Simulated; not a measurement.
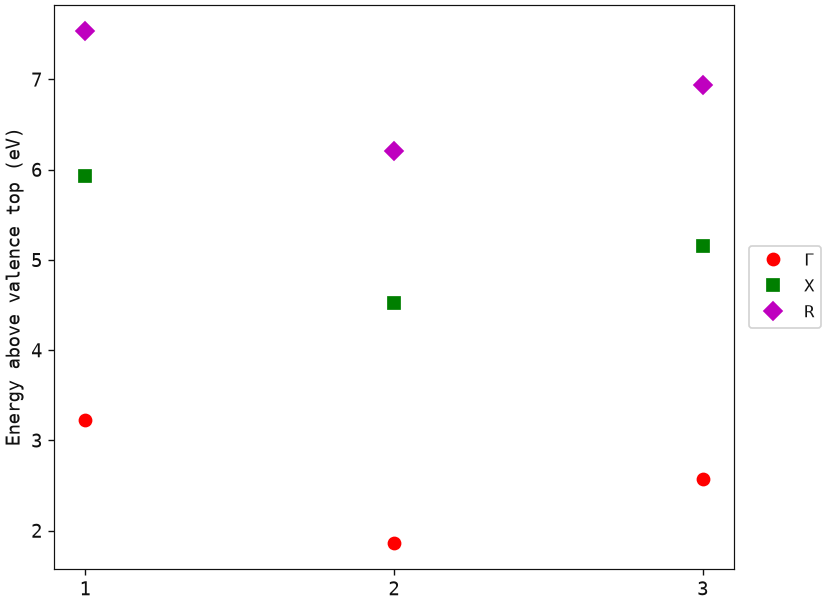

Lowest conduction level at each named k point, counted from the valence-band top at R, by several methods on one cell of cubic perovskite-type KCdCl₃, space group Pm-3m (No. 221), 5 atoms in the cell, relaxed with r2SCAN; cubic a = 5.191 Å. All runs are without spin-orbit coupling and carry no moments.

Q: Which column is which method? They are HSE06, r2SCAN and PBE.

A: 1 is HSE06; 2 is PBE; 3 is r2SCAN.

```
method  program  Γ (eV)  X (eV)  R (eV)
   PBE  unnamed    1.86    4.52    6.21
r2SCAN  unnamed    2.57    5.15    6.94
 HSE06  unnamed    3.23    5.93    7.54
```

Q: Does HSE06 shift these levels rigidly from PBE?

A: The shifts are +1.37 eV at Γ, +1.41 eV at X and +1.33 eV at R, and at points that aren't plotted +1.61 eV (M): over the named points that both runs hold, a spread of 0.28 eV on a mean of 1.43 eV, so one shift describes them only roughly.

Settings. PBE: built-in PAW set, 6×6×6 k mesh, 420 eV cutoff, Fermi-Dirac smearing of 0.02 eV. r2SCAN: built-in PAW set, 6×6×6 k mesh, 500 eV cutoff, fixed occupations. HSE06: built-in PAW set, 4×4×4 k mesh, 420 eV cutoff, fixed occupations.

The cell was built by a generator and needn't be a form met in nature. LDA, GGA and most meta-GGA functionals understate gaps. r2SCAN and HSE06: the PAW data sets were made with another functional. HSE06: the k mesh is thin for exact exchange.

Wall times with 5 atoms in the input: PBE single point, 1.7 s; r2SCAN single point, 4.5 s; HSE06 single point, 45 s. They ran on 4 threads of Arm Neoverse V1. Launch command: `dft run input.yaml --threads 4 --pin off --max-ram 4608MiB --backend cpu --events-out ev --progress --plain --runs-dir out`. The times give a sense of scale, and aren't a controlled comparison. The hosts were shared with other jobs. The program was a development build.
